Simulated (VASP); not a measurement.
# Geometry relaxation, with input and output: InPd (part 1 of 2)

InPd (Fm-3m, 2 atoms in the cell), computed with Kohn-Sham DFT of a periodic cell, r2SCAN, VASP PAW PBE potentials, recommended, no spin polarisation (VASP 6.6.1).

The structure was built on a prototype by a generator; it need not be a known phase. Some settings of this run were made unusual or wrong on purpose.

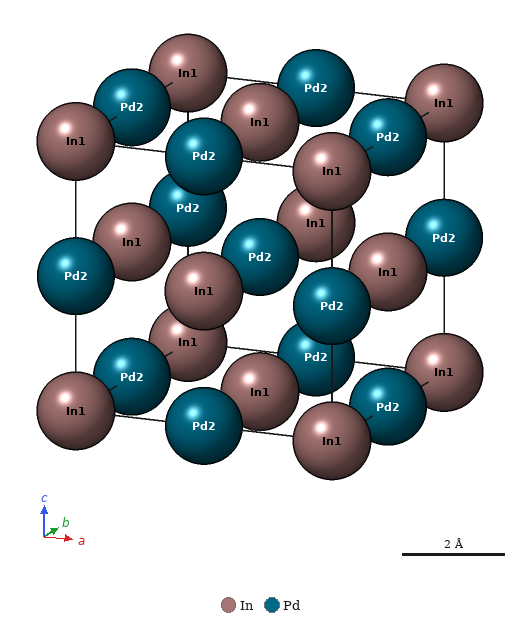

Fig. 1: The input geometry (spheres-only view of the cell 4 times as large as that of the calculation, set on its symmetry axes, seen slightly off an axis; atoms are numbered from 1 in the order of the input).

**INCAR**
```
  ALGO = Normal
  EDIFF = 1E-7
  EDIFFG = -0.01
  ENCUT = 250
  IBRION = 2
  ISIF = 3
  ISMEAR = -1
  LASPH = T
  LCHARG = F
  LMIXTAU = T
  LREAL = F
  LWAVE = F
  METAGGA = R2SCAN
  NELM = 71
  NSW = 30
  PREC = Low
  SIGMA = 0.05
```

**KPOINTS**
```
k-points
0
Gamma
  8 8 8
```

**POSCAR**
```
InPd
1.0
    0.0000000000      2.7460700000      2.7460700000
    2.7460700000      0.0000000000      2.7460700000
    2.7460700000      2.7460700000      0.0000000000
In Pd
1 1
Direct
    0.0000000000      0.0000000000      0.0000000000
    0.5000000000      0.5000000000      0.5000000000
```

Run on 1 thread of Intel Xeon (Sapphire Rapids), 192 GiB of memory available, shared host.

Run as:
```bash
cat potpaw_PBE.64/In_d/POTCAR potpaw_PBE.64/Pd/POTCAR > POTCAR
mpirun -np 1 vasp_std > vasp.out
```

**OSZICAR**
```
N       E                     dE             d eps       ncg     rms          rms(c)
DAV:   1     0.712464506674E+02    0.71246E+02   -0.76481E+03   908   0.114E+03
DAV:   2    -0.471927382462E+02   -0.11844E+03   -0.11614E+03   947   0.294E+02
DAV:   3    -0.516720298468E+02   -0.44793E+01   -0.44705E+01  1038   0.647E+01
DAV:   4    -0.517610689799E+02   -0.89039E-01   -0.89026E-01  1191   0.844E+00
DAV:   5    -0.517631164122E+02   -0.20474E-02   -0.20474E-02  1088   0.105E+00    0.676E+00
DAV:   6    -0.462357138830E+02    0.55274E+01   -0.48297E+00   898   0.317E+01    0.319E+00
DAV:   7    -0.461284001556E+02    0.10731E+00   -0.51724E-01   940   0.810E+00    0.187E+00
DAV:   8    -0.461435348592E+02   -0.15135E-01   -0.22847E-01   898   0.369E+00    0.139E+00
DAV:   9    -0.461098223540E+02    0.33713E-01   -0.16160E-01   898   0.355E+00    0.215E-01
DAV:  10    -0.461455147945E+02   -0.35692E-01   -0.83711E-02   884   0.269E+00    0.310E-01
DAV:  11    -0.461508802011E+02   -0.53654E-02   -0.34199E-03   898   0.544E-01    0.135E-01
DAV:  12    -0.461494276291E+02    0.14526E-02   -0.10555E-03   954   0.346E-01    0.571E-02
DAV:  13    -0.461508625862E+02   -0.14350E-02   -0.12892E-03   891   0.361E-01    0.202E-02
DAV:  14    -0.461509044353E+02   -0.41849E-04   -0.10223E-04   919   0.921E-02    0.218E-02
DAV:  15    -0.461509022306E+02    0.22048E-05   -0.19481E-06  1278   0.123E-02    0.317E-02
DAV:  16    -0.461508861108E+02    0.16120E-04   -0.31431E-06   912   0.147E-02    0.289E-02
DAV:  17    -0.461508954432E+02   -0.93324E-05   -0.25333E-06   919   0.130E-02    0.176E-02
DAV:  18    -0.461508995851E+02   -0.41419E-05   -0.28501E-07   847   0.500E-03    0.166E-02
DAV:  19    -0.461508947695E+02    0.48156E-05   -0.90940E-08   645   0.324E-03    0.127E-02
DAV:  20    -0.461508959352E+02   -0.11657E-05   -0.16156E-08   456   0.156E-03    0.710E-03
DAV:  21    -0.461508948824E+02    0.10528E-05   -0.19593E-08   456   0.156E-03    0.398E-03
DAV:  22    -0.461508968797E+02   -0.19972E-05   -0.13829E-08   442   0.152E-03    0.177E-03
DAV:  23    -0.461508953160E+02    0.15637E-05   -0.78322E-09   456   0.107E-03    0.611E-04
DAV:  24    -0.461508961507E+02   -0.83472E-06   -0.21278E-09   442   0.515E-04    0.139E-04
DAV:  25    -0.461508958100E+02    0.34070E-06   -0.45728E-10   456   0.246E-04    0.759E-05
DAV:  26    -0.461508958502E+02   -0.40253E-07   -0.77640E-11   449   0.873E-05
   1 F= -.46150896E+02 E0= -.46146288E+02  d E =-.461509E+02
       N       E                     dE             d eps       ncg     rms          rms(c)
DAV:   1    -0.477771190945E+02   -0.16262E+01   -0.31768E+01   919   0.858E+01    0.999E+00
DAV:   2    -0.462866625835E+02    0.14905E+01   -0.82203E+00   870   0.343E+01    0.302E+00
DAV:   3    -0.461700906347E+02    0.11657E+00   -0.78189E-01  1074   0.130E+01    0.124E+00
DAV:   4    -0.461445069847E+02    0.25584E-01   -0.10088E-01  1227   0.497E+00    0.190E+00
DAV:   5    -0.461413417777E+02    0.31652E-02   -0.18720E-03   920   0.388E-01    0.210E+00
DAV:   6    -0.461452080572E+02   -0.38663E-02   -0.10324E-02   940   0.679E-01    0.241E-01
DAV:   7    -0.461485753222E+02   -0.33673E-02   -0.19370E-03   975   0.328E-01    0.210E-01
DAV:   8    -0.461480113835E+02    0.56394E-03   -0.31884E-04   954   0.226E-01    0.804E-02
DAV:   9    -0.461487742655E+02   -0.76288E-03   -0.58274E-04   975   0.214E-01    0.549E-02
DAV:  10    -0.461487992927E+02   -0.25027E-04   -0.46529E-05   926   0.654E-02    0.218E-02
DAV:  11    -0.461487714439E+02    0.27849E-04   -0.29993E-05   870   0.682E-02    0.129E-02
DAV:  12    -0.461488096684E+02   -0.38224E-04   -0.99765E-06   870   0.365E-02    0.101E-02
DAV:  13    -0.461488068988E+02    0.27696E-05   -0.78077E-07   919   0.105E-02    0.655E-03
DAV:  14    -0.461488076529E+02   -0.75410E-06   -0.36582E-07   870   0.576E-03    0.117E-03
DAV:  15    -0.461488082650E+02   -0.61207E-06   -0.36406E-08   449   0.191E-03    0.585E-04
DAV:  16    -0.461488084653E+02   -0.20034E-06   -0.85430E-09   435   0.116E-03    0.174E-04
DAV:  17    -0.461488083817E+02    0.83641E-07   -0.22219E-09   435   0.542E-04
   2 F= -.46148808E+02 E0= -.46144671E+02  d E =0.208747E-02
       N       E                     dE             d eps       ncg     rms          rms(c)
DAV:   1    -0.465885940871E+02   -0.43979E+00   -0.88846E+00   940   0.500E+01    0.442E+00
DAV:   2    -0.461976555729E+02    0.39094E+00   -0.19183E+00   870   0.161E+01    0.163E+00
DAV:   3    -0.461760398759E+02    0.21616E-01   -0.17665E-01  1004   0.592E+00    0.699E-01
DAV:   4    -0.461667841843E+02    0.92557E-02   -0.37318E-02  1282   0.293E+00    0.797E-01
DAV:   5    -0.461673164197E+02   -0.53224E-03   -0.45783E-04   877   0.204E-01    0.758E-01
DAV:   6    -0.461626577428E+02    0.46587E-02   -0.26748E-03   954   0.368E-01    0.236E-01
DAV:   7    -0.461670060577E+02   -0.43483E-02   -0.89343E-03   947   0.691E-01    0.120E-01
DAV:   8    -0.461681445732E+02   -0.11385E-02   -0.64569E-04   905   0.187E-01    0.135E-01
DAV:   9    -0.461680954540E+02    0.49119E-04   -0.17619E-05  1115   0.385E-02    0.319E-02
DAV:  10    -0.461681866492E+02   -0.91195E-04   -0.80573E-05   947   0.865E-02    0.591E-02
DAV:  11    -0.461682029877E+02   -0.16338E-04   -0.93760E-06   919   0.343E-02    0.196E-02
DAV:  12    -0.461682033119E+02   -0.32419E-06   -0.32899E-06   870   0.195E-02    0.100E-02
DAV:  13    -0.461682061926E+02   -0.28807E-05   -0.67580E-07   947   0.910E-03    0.182E-02
DAV:  14    -0.461682031581E+02    0.30345E-05   -0.74900E-07   884   0.106E-02    0.350E-03
DAV:  15    -0.461682031786E+02   -0.20573E-07   -0.37432E-08   491   0.217E-03
   3 F= -.46168203E+02 E0= -.46163901E+02  d E =-.173073E-01
```

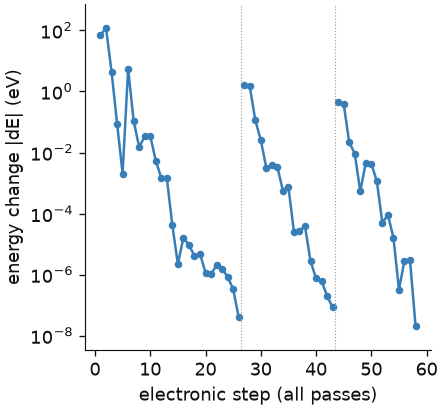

Fig. 2: Convergence of the self-consistent field: energy change |dE| against the electronic step. Each stretch between dotted lines is the SCF of one geometry step of a relaxation. The 3 ionic steps take 15 to 26 electronic steps each. The density is held fixed in the first few steps, and dE rises again when its update begins.

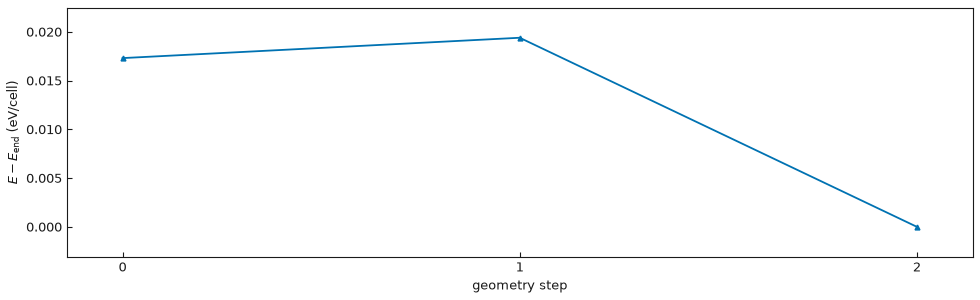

Fig. 3: Progress of the relaxation, step by step (steps are counted from 0).

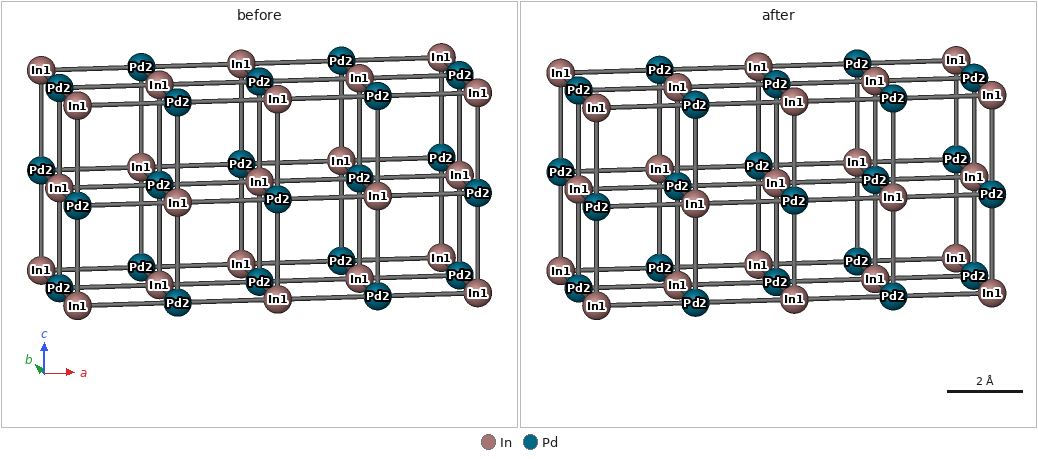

Fig. 4: Before (left) and after (right) the relaxation, at one scale (ball-and-stick view of the cell 4 times as large as that of the calculation, set on its symmetry axes, repeated 2 × 1 × 1, seen slightly off an axis). The atoms keep their places relative to the cell (all moves are under 0.005 Å). The volume changes by −3.4 %, with a = b = c 5.492 → 5.429 Å (−1.2 %). Among the contacts that change: In1–Pd2 2.746 → 2.714 Å. The space group stays Fm-3m (No. 225). The energy falls by 17.3 meV per cell of the calculation in 2 geometry steps. All forces vanish by symmetry, so only the cell relaxes. (Atoms are counted from 1 in the order of the input.)

**Parts of OUTCAR**
```
EDIFF = 1E-7
   EDIFFG = -0.01
   ENCUT = 250
   IBRION = 2
   ISIF = 3
   ISMEAR = -1
   LASPH = T
   LREAL = F
   METAGGA = R2SCAN
   NELM = 71
   NSW = 30
   PREC = Low

 ion  position               nearest neighbor table
   1  0.000  0.000  0.000-   2 2.75   2 2.75   2 2.75   2 2.75   2 2.75   2 2.75
   2  0.500  0.500  0.500-   1 2.75   1 2.75   1 2.75   1 2.75   1 2.75   1 2.75

  LATTYP: Found a face centered cubic cell.
 ALAT       =     5.4921400000

  Lattice vectors:

 A1 = (   0.0000000000,   2.7460700000,   2.7460700000)
 A2 = (   2.7460700000,   0.0000000000,   2.7460700000)
 A3 = (   2.7460700000,   2.7460700000,   0.0000000000)

Analysis of symmetry for initial positions (statically):
=====================================================================
 Subroutine PRICEL returns:
 Original cell was already a primitive cell.

 Routine SETGRP: Setting up the symmetry group for a
 face centered cubic supercell.

 Subroutine GETGRP returns: Found 48 space group operations
 (whereof 48 operations were pure point group operations)
 out of a pool of 48 trial point group operations.

The static configuration has the point symmetry O_h .

Analysis of symmetry for dynamics (positions and initial velocities):
=====================================================================
 Subroutine PRICEL returns:
 Original cell was already a primitive cell.

 Routine SETGRP: Setting up the symmetry group for a
 face centered cubic supercell.

 Subroutine GETGRP returns: Found 48 space group operations
 (whereof 48 operations were pure point group operations)
 out of a pool of 48 trial point group operations.

The dynamic configuration has the point symmetry O_h .

 Subroutine INISYM returns: Found 48 space group operations
 (whereof 48 operations are pure point group operations),
 and found     1 'primitive' translations

----------------------------------------------------------------------------------------

                                     Primitive cell

  volume of cell :      41.4157

  direct lattice vectors                    reciprocal lattice vectors
     0.000000000  2.746070000  2.746070000    -0.182078388  0.182078388  0.182078388
     2.746070000  0.000000000  2.746070000     0.182078388 -0.182078388  0.182078388
     2.746070000  2.746070000  0.000000000     0.182078388  0.182078388 -0.182078388

  length of vectors
     3.883529437  3.883529437  3.883529437     0.315369020  0.315369020  0.315369020

  position of ions in fractional coordinates (direct lattice)
     0.000000000  0.000000000  0.000000000
     0.500000000  0.500000000  0.500000000

  ion indices of the primitive-cell ions
   primitive index   ion index
                 1           1
                 2           2

----------------------------------------------------------------------------------------

 KPOINTS: k-points

Automatic generation of k-mesh.
 Grid dimensions read from file:
 generate k-points for:    8    8    8

 Generating k-lattice:

  Cartesian coordinates                     Fractional coordinates (reciprocal lattice)
    -0.022759799  0.022759799  0.022759799     0.125000000  0.000000000  0.000000000
     0.022759799 -0.022759799  0.022759799     0.000000000  0.125000000  0.000000000
     0.022759799  0.022759799 -0.022759799     0.000000000  0.000000000  0.125000000

  Length of vectors
     0.039421127  0.039421127  0.039421127

  Shift w.r.t. Gamma in fractional coordinates (k-lattice)
     0.000000000  0.000000000  0.000000000

 Subroutine IBZKPT returns following result:
 ===========================================

 Found     29 irreducible k-points:

 Following reciprocal coordinates:
            Coordinates               Weight
  0.000000  0.000000  0.000000      1.000000
  0.125000  0.000000  0.000000      8.000000
  0.250000  0.000000  0.000000      8.000000
  0.375000  0.000000  0.000000      8.000000
  0.500000  0.000000  0.000000      4.000000
  0.125000  0.125000  0.000000      6.000000
  0.250000  0.125000  0.000000     24.000000
  0.375000  0.125000  0.000000     24.000000
  0.500000  0.125000  0.000000     24.000000
 -0.375000  0.125000  0.000000     24.000000
 -0.250000  0.125000  0.000000     24.000000
 -0.125000  0.125000  0.000000     12.000000
  0.250000  0.250000  0.000000      6.000000
  0.375000  0.250000  0.000000     24.000000
  0.500000  0.250000  0.000000     24.000000
 -0.375000  0.250000  0.000000     24.000000
 -0.250000  0.250000  0.000000     12.000000
  0.375000  0.375000  0.000000      6.000000
  0.500000  0.375000  0.000000     24.000000
 -0.375000  0.375000  0.000000     12.000000
  0.500000  0.500000  0.000000      3.000000
  0.375000  0.250000  0.125000     24.000000
  0.500000  0.250000  0.125000     48.000000
 -0.375000  0.250000  0.125000     24.000000
 [... further k-points ...]
```

Timing: the r2SCAN cell relaxation behind this (2 atoms in its input) took 49 s of wall time on one MPI rank of Intel Xeon Platinum 8488C (Sapphire Rapids). The machine was shared, so the time is rough.
